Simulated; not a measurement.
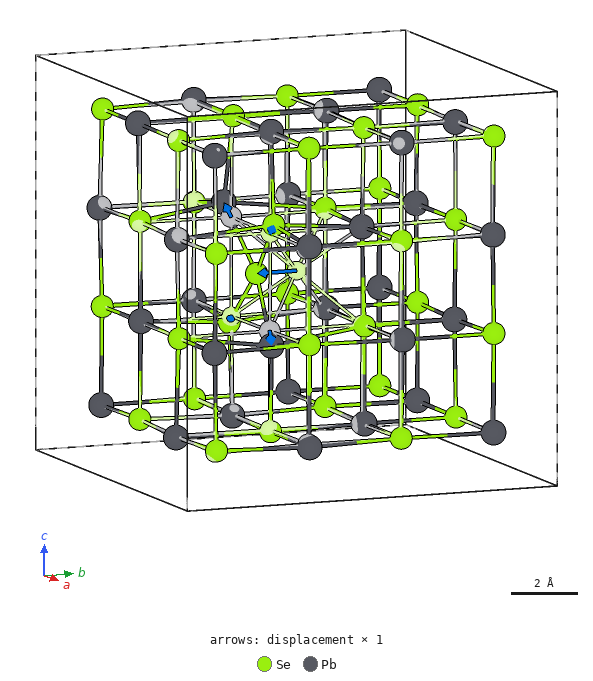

A relaxation of a defect cell of composition Se33Pb32 (cell charge +1). The starting structure is drawn faded, the final one solid; blue arrows show the displacements, at their true length.

Style: ball-and-stick. Shown: the cell of the calculation (origin shifted), slightly off an axis.

These are results of an electronic-structure code, DFT, PBEsol, PAW, plane waves, not measurements. Settings: plane-wave cutoff 420 eV; k-point mesh 1 × 1 × 1; mesh shifted by (0.25, 0.25, 0.25); collinear spin; atoms relaxed in a fixed cell; force threshold 0.03 eV/Å; at most 80 steps.

Question: Which element moves most?

Answer: Selenium: up to 1.32 Å, against 0.57 Å for lead.

Question: Describe the change and its energy.

Answer: The largest move is that of a Se atom, 1.32 Å along −b. By element the largest moves are Se 1.32 Å, Pb 0.57 Å. The lattice vectors keep their values. Near-neighbour distances that change, for instance: Se–Se 2.658 → 3.664 Å, Pb–Se 2.591 → 3.576 Å, Pb–Se 2.644 → 3.554 Å, Pb–Se 3.023 → 3.710 Å. Near contacts open, among them: Pb–Se (2.59 → 3.58 Å), Pb–Se (2.64 → 3.55 Å). Among the angles between lasting bonds that change: Se–Se–Se 110.3° → 172.4°, Pb–Se–Pb 109.6° → 167.6°, Se–Se–Pb 126.0° → 85.9°. After 12 geometry steps the energy has fallen by 2.990 eV per cell of the calculation. The largest force component goes from 1.8 to 0.0046 eV/Å. The program noted that the starting moments weren't kept.

Limits of the set-up: the cell is charged, on a uniform background, and energies carry no finite-size correction.

Run time: the PBEsol relaxation behind this (65 atoms in its input) needed 46 s of wall time on one NVIDIA GB300 GPU, with 8 threads of Arm Neoverse V2. The command was `dft run in.yaml --threads 8 --pin off --max-ram 118750MiB --runs-dir r --events-out ev --progress --plain --backend cuda --devices 0,`. The host was shared, and the program was a development build.
